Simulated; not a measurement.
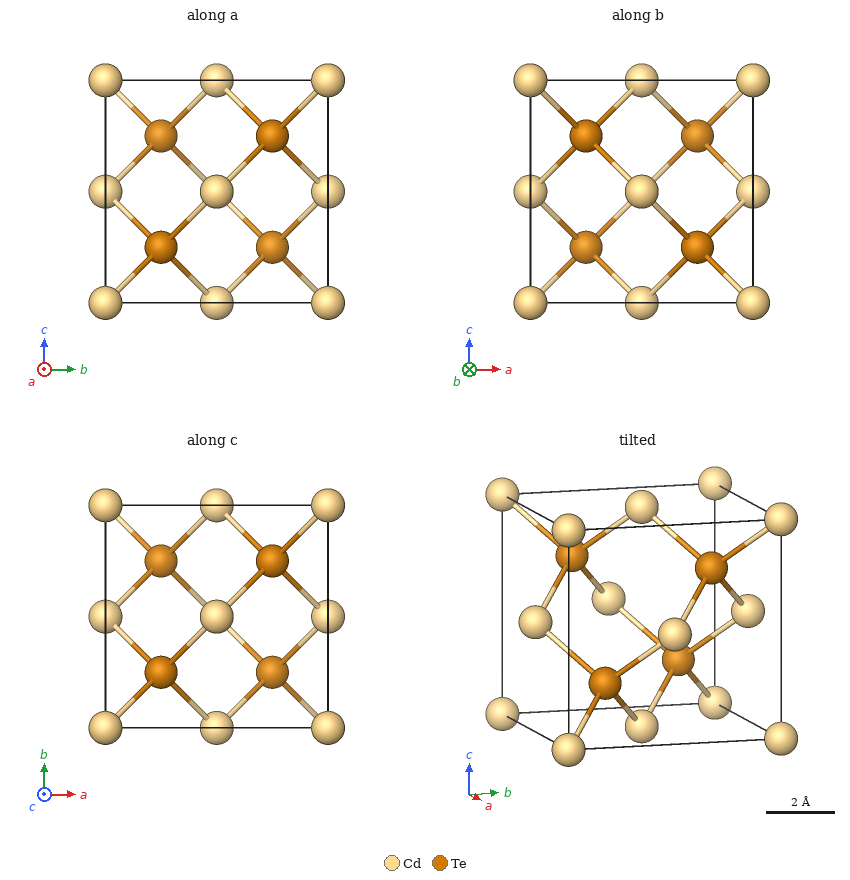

Drawn in the ball-and-stick manner and seen along the a axis, along the b axis, along the c axis and slightly off an axis. One conventional unit cell is framed, with atoms on its boundary repeated.

Lattice parameters: a = 6.619 Å, b = 6.619 Å, c = 6.619 Å, α = 90.00°, β = 90.00°, γ = 90.00°.

Q: Give the atomic positions as a table of Wyckoff sites.

A: Space group F-43m (No. 216).
| atom | site | x | y | z |
| --- | --- | --- | --- | --- |
| Cd | 4a | 0.0000 | 0.0000 | 0.0000 |
| Te | 4d | 0.2500 | 0.2500 | 0.7500 |

It goes back to a structure type known for this compound. Earlier steps of the study, as a rule a relaxation of our own, may have changed the cell and positions, so they can lie some per cent off the listed ones. It was the input of a calculation with the program.

Run time: the PBE single point with spin-orbit coupling behind this (2 atoms in its input) took 12 s on 4 threads of Arm Neoverse V1, with a peak memory of 0.73 GiB. The host was shared with other jobs. The program was a development build.
